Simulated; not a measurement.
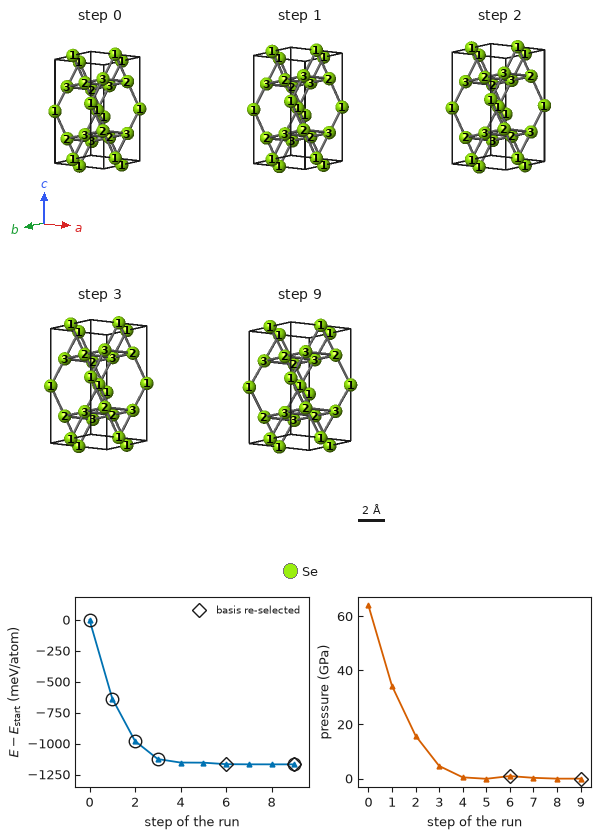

Frames of a relaxation of crystalline Se (a generated structure, set up in Fmmm) (coarse preliminary run), marked on the history of the run. A ball-and-stick model of the conventional cell (4 times the calculation's cell), seen from a free direction. Lengths and directions refer to the drawn axes.

Level of theory: DFT PBE, scalar-relativistic, plane waves, PAW. Set-up: plane-wave cutoff 420 eV; k-point mesh 6 × 6 × 6; occupations gaussian; smearing width 0.1 eV; no spin polarisation; cell and atoms relaxed; force threshold 0.04 eV/Å; at most 70 steps.

Describe the path.

Answer. The atoms keep their places relative to the cell (all moves are under 0.005 Å). The drawn cell changes as follows: a 4.751 → 5.811 Å (+22.3 %), b 4.871 → 5.630 Å (+15.6 %), c 8.316 → 8.999 Å (+8.2 %); the volume changes by +53.0 %. Some distances before and after: Se2–Se3 2.376 → 2.905 Å, Se2–Se3 (another image) 2.435 → 2.815 Å, Se1–Se2 2.394 → 2.678 Å. Among the angles between lasting bonds that change: Se2–Se1–Se3 59.5° → 65.7°, Se2–Se1–Se3 120.5° → 114.3°, Se1–Se2–Se3 119.7° → 122.9°. The space group stays Fmmm (No. 69). The energy falls by 1168 meV per atom in 7 accepted moves (9 points after the start). All forces vanish by symmetry, so only the cell relaxes. The pressure goes from 64.02 to −0.02 GPa. The SCF was repeated twice at an unchanged geometry on a basis and grid sized afresh for the cell, which shifted the energy by 12.2 meV per atom at most. The run took 41 s on 1 thread of Arm Neoverse V2, with other jobs on the host, peak memory 0.38 GiB. Energy changes below include the shifts from bases selected anew. From step 0 to 1: volume +13.0 %, energy −636 meV per atom. From step 1 to 2: volume +12.3 %, energy −343 meV per atom. From step 2 to 3: volume +11.4 %, energy −146 meV per atom. From step 3 to 9: volume +8.2 %, energy −42.9 meV per atom.

```csv
step,"E − E(0), meV/atom","pressure, GPa","volume, Å³/atom",note
0,0.00,64.02,16.039,
1,-635.84,34.27,18.124,
2,-979.14,15.86,20.356,
3,-1124.98,4.68,22.667,
4,-1153.41,0.46,23.916,
5,-1154.19,-0.08,24.116,
6,-1166.40,0.93,24.116,"same geometry, new basis"
7,-1167.72,0.29,24.397,
8,-1167.86,-0.02,24.533,
9,-1167.88,-0.02,24.533,"same geometry, new basis"
```
